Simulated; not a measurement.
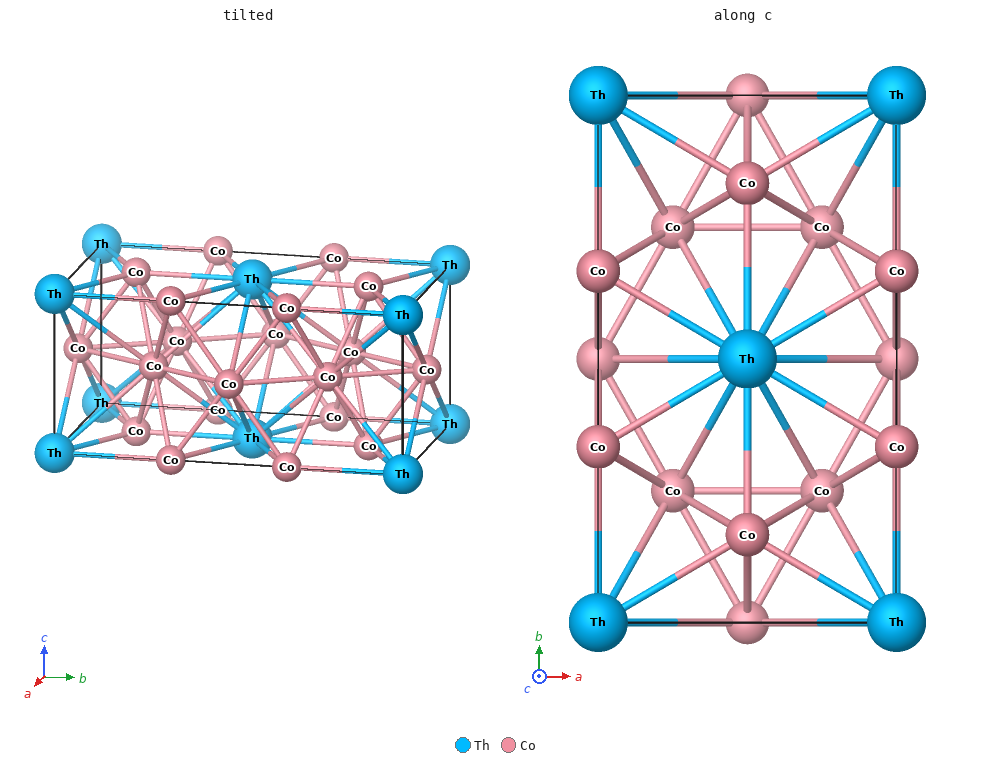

Drawn in the ball-and-stick manner and seen slightly off an axis and along the c axis. The frame is the conventional unit cell; atoms at its boundary are shown with their periodic copies.

Treated as bonds: Co–Co up to 2.76 Å, Co–Th up to 3.29 Å (cut-off distances).

Count the atoms and give the formula.

ThCo5. The cell holds 2 Th, 10 Co, counting shared atoms by their share.

Lattice type?

Base-centred orthorhombic.

Identify the space group.

Cmmm (No. 65), with Th on 2a, Co on 4i, Co on 2c and Co on 4f.

What is the topology of the bonding, in broad terms?

The bonds build a three-dimensional framework.

Starting structure: a structure type known for this compound. The cell was then strained or its atoms displaced on purpose. A calculation with the program used it as input.

Time and hardware: the PBE single point behind this (6 atoms in its input) took 39 s of wall time on 4 threads of Arm Neoverse V2, with a peak memory of 1 GiB. The host was shared with other jobs. The program was a development build.
